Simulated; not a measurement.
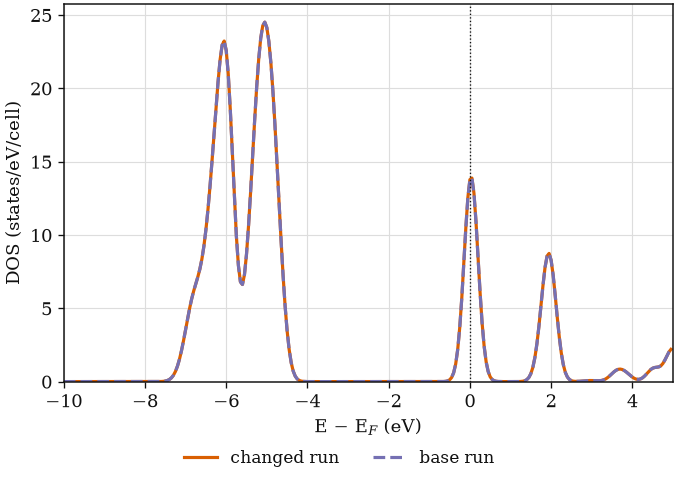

Densities of states of two runs on K₂NaVF₆, space group Fm-3m (No. 225), 10 atoms in the cell, each from its own Fermi level, built from the levels of each run's k mesh with Gaussians 0.4 eV wide, which blur the band edges.

Input of the base run:

```
crystal:
  lattice:
    - [0.0, 4.287428, 4.287428]
    - [4.287428, 0.0, 4.287428]
    - [4.287428, 4.287428, 0.0]
  atoms:
    - { symbol: K, position: [0.25, 0.25, 0.25] }
    - { symbol: K, position: [0.75, 0.75, 0.75] }
    - { symbol: Na, position: [0.5, 0.5, 0.5] }
    - { symbol: F, position: [0.76, 0.24, 0.24] }
    - { symbol: F, position: [0.24, 0.76, 0.24] }
    - { symbol: F, position: [0.24, 0.76, 0.76] }
    - { symbol: F, position: [0.76, 0.24, 0.76] }
    - { symbol: F, position: [0.24, 0.24, 0.76] }
    - { symbol: F, position: [0.76, 0.76, 0.24] }
    - { symbol: V, position: [0.0, 0.0, 0.0] }
  symmetry: { tolerance: 0.0003 }
kpoints:
  mp_grid: { grid: [4, 4, 4], shift: [0, 0, 0] }
magnetization:
  spin_polarized: false
scf:
  occupations: { method: gaussian, width: 0.0917 }
hamiltonian:
  pseudopotentials: { kind: paw }
  xc: r2scan
basis:
  ecutwfc: 500
output:
  forces: true
  stress: true
  eigenvalues: true
```

Launched with:
```bash
dft run input.yaml --threads 1 --pin off --max-ram 2560MiB --backend cpu --events-out ev --progress --plain --runs-dir out
```

The second run changes scf.eigensolver.kind from the default to davidson.

Q: What does the change do to the electronic structure?

A: Almost nothing at this scale: the two curves lie nearly on top of each other. Both runs have no gap on their mesh. The free energy is unchanged within 0.1 meV an atom.

On the base run: The run has no spin polarisation, so a magnetic state may lie lower. The structure was built from a prototype or by substitution, so it need not be a known phase. The atoms aren't at rest in this cell (largest force 1.6 eV/Å), so the relaxed material can differ.

Time and hardware: of two timed runs behind this (inputs of 10 atoms), the shorter needed 13 s of wall time and the longer 16 s, on one thread of Arm Neoverse V2. The hosts were shared, so the times are rough. The program was a development build.
